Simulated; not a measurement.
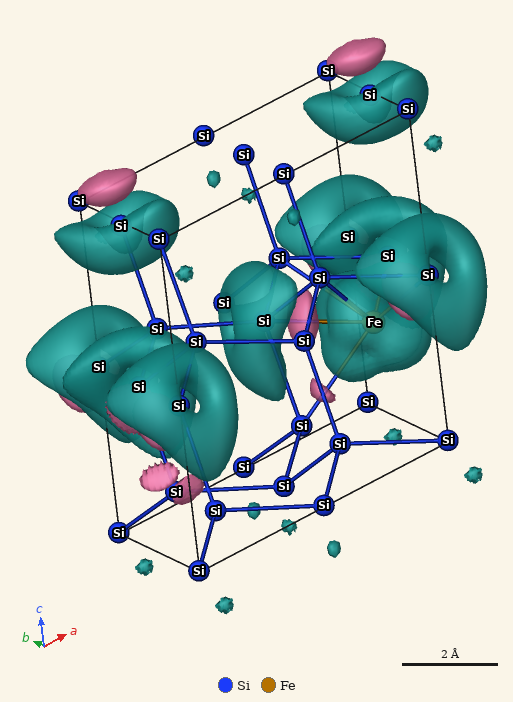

*FeSi16 (cell with a defect). Isosurfaces of the spin density at +0.008 (teal) and −0.008 e/Å³ (pink), seen slightly off an axis. Sticks mark near contacts.*

The SCF solution may not be the lowest one; PAW files of the earlier set (soft_1); spin-polarised.

Theory: DFT PBE-D3(BJ), scalar-relativistic, plane waves, PAW.

Question: Which atoms carry the moments, and with what signs?

Answer: The largest spin moments sit on Fe: +1.7 μB in one cell of 17 atoms: a single local moment. The cell of the calculation (17 atoms) carries 2.1 μB of net spin moment.

Cost: a run of the PBE-D3(BJ) relaxation behind this (17 atoms in its input) took 2.6 min on 2 threads of Arm Neoverse V1, with a peak memory of 0.75 GiB. The host was shared, and the program was a development build.
